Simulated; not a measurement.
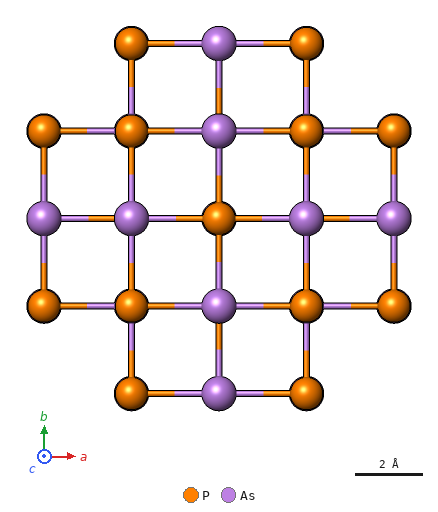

Starting structure of solid AsP (built on the rock salt_225 type). A ball-and-stick model of the conventional cell (4 times the calculation's cell), seen along the c axis. Lengths and directions refer to the drawn axes.

Case: rock salt type (Fm-3m, No. 225).

These are results of DFT PBE, scalar-relativistic, plane waves, PAW, not measurements.

Input file:
```yaml
crystal:
  lattice:
    - [0.0, 2.615355395, 2.615355395]
    - [2.615355395, 0.0, 2.615355395]
    - [2.615355395, 2.615355395, 0.0]
  atoms:
    - { symbol: P, position: [0.5, 0.5, 0.5] }
    - { symbol: As, position: [0.0, 0.0, 0.0] }
basis:
  ecutwfc: 420
kpoints:
  mp_grid: { grid: [18, 18, 18] }
hamiltonian:
  xc: pbe
scf:
  occupations: { method: gaussian, width: 0.1 }
output:
  forces: true
  stress: true
  eigenvalues: true
relax:
  adjacent_minimum: "off"
  f_tol: 0.01
  max_steps: 80
  cell: { stress_tol: 0.05 }
```

Command:
```bash
dft run input.yaml --threads 1 --pin off --max-ram 2560MiB --backend cpu --events-out ev --progress --plain --runs-dir out
```

Where does the relaxation end?

No atom moves by more than 0.005 Å relative to the cell. The volume changes by −1.3 %, with a = b = c 5.231 → 5.209 Å (−0.4 %). Near-neighbour distances that change, for instance: P1–As2 2.615 → 2.604 Å. The space group stays Fm-3m (No. 225). After 1 accepted move (2 points after the start) the energy has fallen by 1.5 meV per cell of the calculation. All forces vanish by symmetry, so only the cell relaxes. The pressure goes from −1.09 to 0.01 GPa. At 1 point the geometry stayed and the basis and grid were re-selected for the new cell (energy shift of 0.1 meV per cell of the calculation at most each time). The run took 40 s on 1 thread of Arm Neoverse N1, on a shared host, peak memory 0.38 GiB.

Step by step:

| step | E − E(0), meV/atom | pressure, GPa | volume, Å³/atom | note |
| --- | --- | --- | --- | --- |
| 0 | 0.00 | -1.09 | 17.889 |  |
| 1 | -0.81 | 0.01 | 17.662 |  |
| 2 | -0.77 | 0.01 | 17.662 | same geometry, new basis |

Final geometry:

```
P As
1.0
     0.00000    2.60425    2.60425
     2.60425    0.00000    2.60425
     2.60425    2.60425    0.00000
P As
1 1
Direct
  0.50000 0.50000 0.50000
  0.00000 0.00000 0.00000
```
